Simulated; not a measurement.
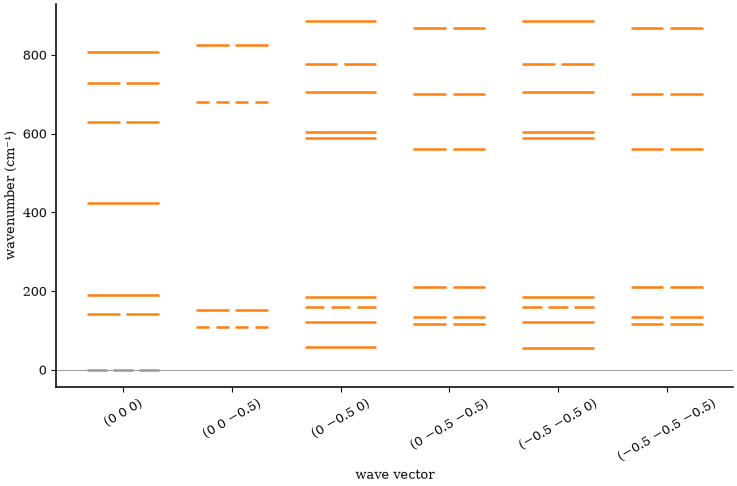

The figure shows the phonon frequencies at several wave vectors (in fractions of the reciprocal vectors of the given cell) for NaH, space group P6_3/mmc (No. 194) (cell built by us, not taken from a database). Imaginary frequencies are drawn as negative.

Structure:
```
CELL_PARAMETERS angstrom
3.44071 -1.98625 0.01064
3.44071 1.98625 0.01064
-0.01510 0.00000 4.87342
ATOMIC_POSITIONS crystal
Na 0.87014 0.87014 0.63922
Na 0.53683 0.53683 0.13923
H 0.87014 0.87014 0.13924
H 0.53684 0.53684 0.63921
```

Computed with an electronic-structure code: harmonic phonon frequencies at the irreducible points of a q mesh with atoms at rest in the given cell, q in fractions of the reciprocal cell vectors, no long-range term at q = 0, imaginary frequencies are negative, the first points where there are many; plane waves with PAW datasets. Level: PBE, no spin polarisation.

| setting | value |
| --- | --- |
| wave cutoff | 420 eV |
| k mesh | 8×8×6 |
| occupations | fixed |
| pressure | 0 GPa |
| phonon method | linear response |
| q mesh | 2×2×2 |

Is the structure dynamically stable by these modes?

Answer. No frequency is imaginary, so the structure is stable to these displacements at the wave vectors computed.

What is the highest frequency?

Answer. The highest mode among the wave vectors computed lies at 886.1 cm⁻¹, at (−0.5 −0.5 0) (at the zone centre itself the field of polar modes is left out).

Keep in mind: structure snapped to symmetry; symmetry narrowed by fft grid.

Time and hardware: the PBE phonon run behind this needed 14 min on one thread of Intel Xeon at 2.7 GHz, with a peak memory of 0.92 GiB. Launch command: `dft run input.yaml --threads 1 --pin off --max-ram 2560MiB --backend cpu --events-out ev --progress --plain --runs-dir out`. The host was shared with other jobs. The program was a development build.
